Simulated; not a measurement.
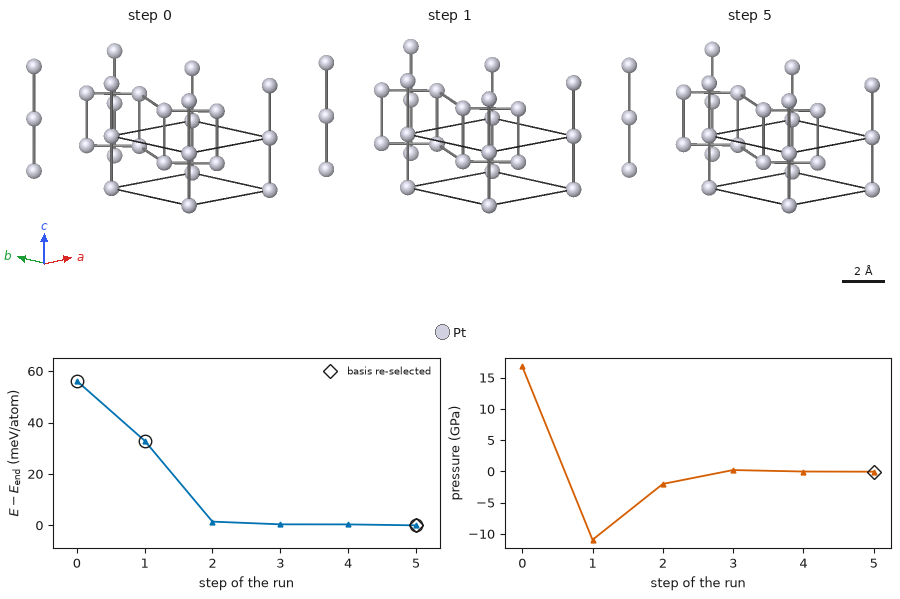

Frames of a relaxation of a crystal of Pt (a generated structure, set up in P6/mmm), marked on the history of the run. Style: ball-and-stick. Shown: the cell of the calculation, repeated 1 × 2 × 2 with one cell outlined, from a free direction.

Phase: omega (AlB2-type).

Theory: DFT, PBE, plane waves (420 eV) with PAW, scalar-relativistic. (plane-wave cutoff 420 eV; k-point mesh 8 × 8 × 12; occupations fermi dirac; smearing width 0.05 eV; collinear spin; cell and atoms relaxed; force threshold 0.01 eV/Å; at most 60 steps)

Describe the path.

Answer. No atom moves by more than 0.005 Å relative to the cell. The drawn cell changes as follows: a = b 4.402 → 4.536 Å (+3.0 %), c 2.698 → 2.699 Å (0.0 %); the volume changes by +6.2 %. Among the contacts that change: Pt–Pt 2.542 → 2.619 Å. The space group stays P6/mmm (No. 191). After 4 accepted moves (5 points after the start) the energy has fallen by 56.2 meV per atom. All forces vanish by symmetry, so only the cell relaxes. Pressure: 16.81 GPa at the start and −0.04 GPa at the end. At 1 point the geometry stayed and the basis and grid were re-selected for the new cell (energy shift of 0.4 meV per atom at most each time). The program noted that the starting moments weren't kept. The run took 57 s on 2 threads of Arm Neoverse V1, on a shared host, peak memory 0.43 GiB. Energy changes below include the shifts from bases selected anew. From step 0 to 1: volume +12.1 %, energy −23.3 meV per atom. From step 1 to 5: volume −5.3 %, energy −32.9 meV per atom.

| step | E − E(0), meV/atom | pressure, GPa | volume, Å³/atom | note |
| --- | --- | --- | --- | --- |
| 0 | 0.00 | 16.81 | 15.095 |  |
| 1 | -23.26 | -10.93 | 16.917 |  |
| 2 | -54.76 | -1.99 | 16.168 |  |
| 3 | -55.81 | 0.23 | 16.011 |  |
| 4 | -55.84 | -0.01 | 16.027 |  |
| 5 | -56.21 | -0.04 | 16.027 | same geometry, new basis |
